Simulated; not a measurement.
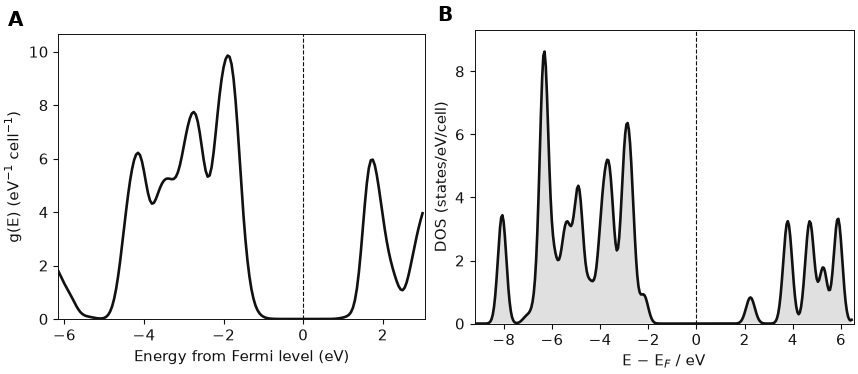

Two computed total densities of states (energies from the Fermi level, put mid-gap where there is a gap; curves built from the levels of the k mesh are broadened by Gaussians of 0.3 to 0.4 eV).

### Match each plot to its system.
1. KTaO₃, space group Pm-3m, 5 atoms in the cell, cubic perovskite type; PBE0, the program
2. NaGaTe₂, space group I-42d, 8 atoms in the cell; HSE06, the program

A is 2 (NaGaTe₂: gap 2.3 eV, 8 atoms in the cell); B is 1 (KTaO₃: gap 4.3 eV, 5 atoms in the cell).

Timing: of two timed runs behind this, the shorter needed 16 s of wall time and the longer 4.2 min, on one NVIDIA H100 GPU, with 2 threads of AMD EPYC 7R13 (Zen 3). Shared hosts; development build.
